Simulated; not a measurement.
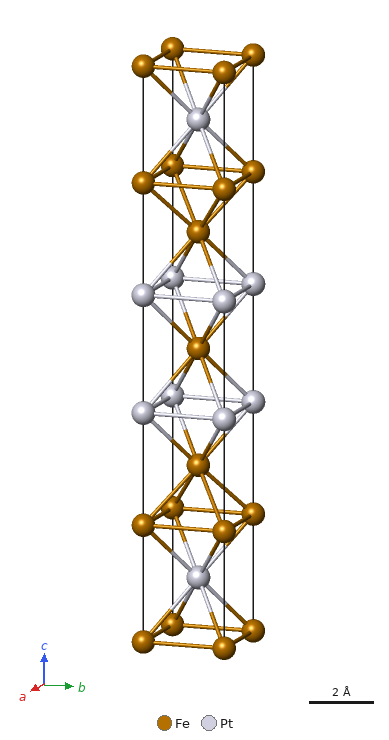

An orthographic ball-and-stick view of the structure, slightly off an axis. The wireframe shows the conventional unit cell. Cell: a = 2.71 Å, b = 2.71 Å, c = 18.63 Å, α = 90.00°, β = 90.00°, γ = 90.00°.

Origin of the cell: a structure type filled with these elements by a generator (whether the compound takes this form wasn't checked). Earlier steps of the study may have refined or changed the cell and positions. The program was used for an electronic-structure calculation on it.

Describe the crystal.

Answer. The stoichiometry is Fe3Pt2. Space group: I4/mmm (No. 139). Lattice: body-centred tetragonal. There are 10 atoms in the cell: 6 Fe, 4 Pt. Pt is linked to eight Fe and four Pt in a cuboctahedral arrangement (about 2.7 Å to Fe, 2.7 Å to Pt). Fe takes two kinds of site: 2a with eight Pt and four Fe in a cuboctahedral arrangement (about 2.7 Å to Pt, 2.7 Å to Fe); 4e with eight Fe and four Pt in a cuboctahedral arrangement (about 2.6 to 2.7 Å to Fe, 2.7 Å to Pt). The bonds build a three-dimensional framework.

Computed with DFT PBE, scalar-relativistic, plane waves, PAW. Settings: a 420 eV plane-wave basis, k-points about 0.16 Å⁻¹ apart, Gaussian smearing of 0.1 eV, collinear spins.

Which atoms carry magnetic moments in this run, and how do they order?

Answer. The state reached is ferromagnetic. Sizes: Fe 2.9 to 3.0 μB and Pt 0.4 μB; net moment 9.3 μB in the run's cell of 5 atoms.

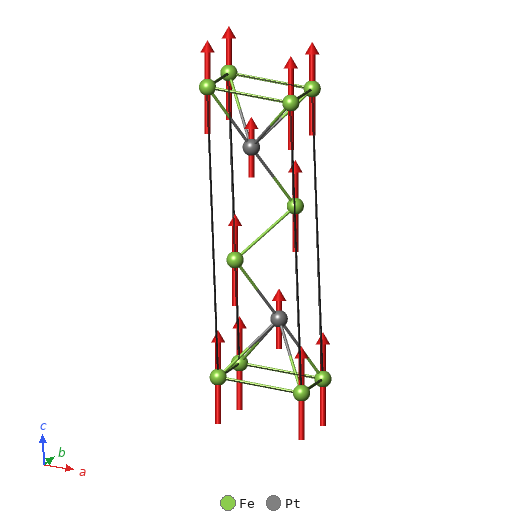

Site moments above 0.25 μB as arrows, small induced ones on non-metal atoms left out (red along the largest or up, blue against, purple across). The run's cell of 5 atoms is drawn in a reduced setting, so axes and origin can differ from the first picture.

What is the band gap, if any?

Answer. No gap: in this calculation bands cross the Fermi level.

What are the atomic charges by Bader's partition?

Answer. Fe +0.33 to +0.65 e; Pt -0.66 e.

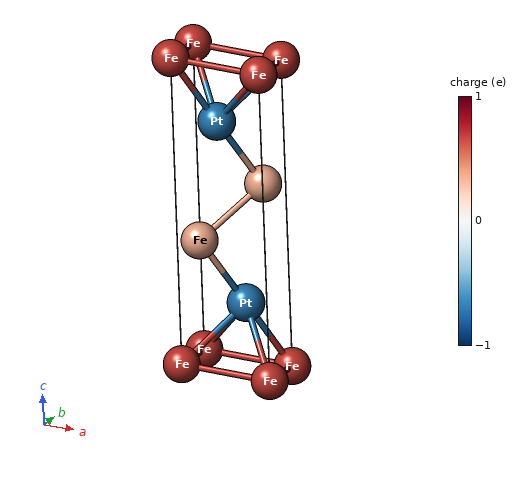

The atoms coloured by those charges. The run's cell of 5 atoms is drawn in a reduced setting, so axes and origin can differ from the first picture.

Can this geometry be taken as optimised?

Answer. Yes. The largest force is 0.01 eV/Å. The pressure is 0.0 GPa, close to zero.

Cost: the run behind this (5 atoms in its input, 2 SCF iterations) took 2.8 min of wall time on 4 threads of Arm Neoverse V2, with a peak memory of 3.1 GiB. Launch command: `dft run input.yaml --threads 4 --pin off --max-ram 8192MiB --backend cpu --events-out ev --progress --plain --runs-dir out`. The host was shared, and the program was a development build.
